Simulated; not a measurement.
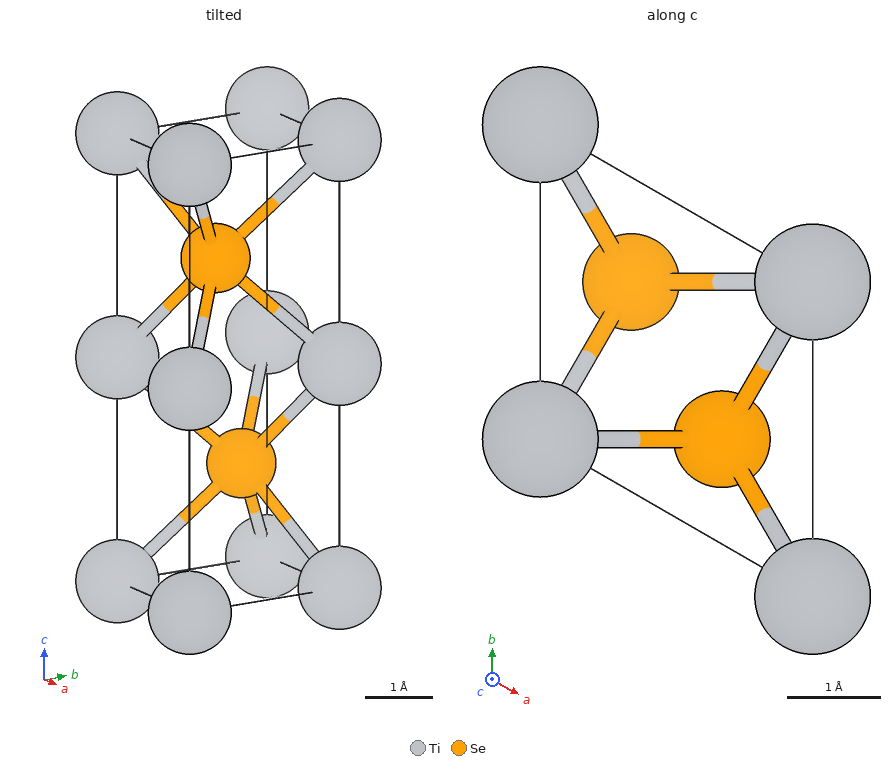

The figure gives a ball-and-stick picture of the atoms, viewed slightly off an axis and along the c axis. The edges of the conventional unit cell are marked.

TiSe, nickel arsenide (NiAs) type, space group P6_3/mmc (No. 194), a = 3.416 Å, b = 3.416 Å, c = 6.823 Å, α = 90.00°, β = 90.00°, γ = 120.00°. The model was built from a structure type filled with these elements by a generator (whether the compound takes this form wasn't checked). Earlier steps of the study, as a rule a relaxation of our own, may have changed the cell and positions, so they can lie some per cent off the listed ones. A calculation with the program used it as input.

This one geometry was computed with an electronic-structure code (DFT, plane waves, PAW) at three levels of theory: PBE with spin-orbit coupling, PBEsol and LDA.

**Which level gives the highest pressure at this volume, and what does that say about its equilibrium volume?**

Highest: PBE with spin-orbit coupling (0.0 GPa), which points to the largest equilibrium volume. Lowest, with the smallest volume: LDA (-8.3 GPa). Levels within 0.5 GPa of each other can't be told apart.

**How does the band gap change with the level of theory?**

All levels give a metal.

**Collect the results in a table.**

| level | cutoff (eV) | k-mesh of the run's cell | gap (eV) | pressure (GPa) | absolute moment (μB/atom) |
| --- | --- | --- | --- | --- | --- |
| PBE with spin-orbit coupling | 420 | 12×12×6 | metal | 0.0 | 0.00 |
| PBEsol | 420 | 12×12×6 | metal | -5.1 | 0.00 |
| LDA | 420 | 12×12×6 | metal | -8.3 | 0.00 |

Gaps are taken on the k-mesh, the band path or extra points of each run.

Wall time of the runs with 4 atoms in the input: LDA single point, 8.4 s; PBEsol single point, 8.6 s; PBE single point with spin-orbit coupling, 2.1 min. They ran on 2 threads of Arm Neoverse V2. Launch command: `dft run input.yaml --threads 2 --pin off --max-ram 2662MiB --backend cpu --events-out ev --progress --plain --runs-dir out`. Each time covers all that its run computed. The hosts were shared with other jobs. The program was a development build.
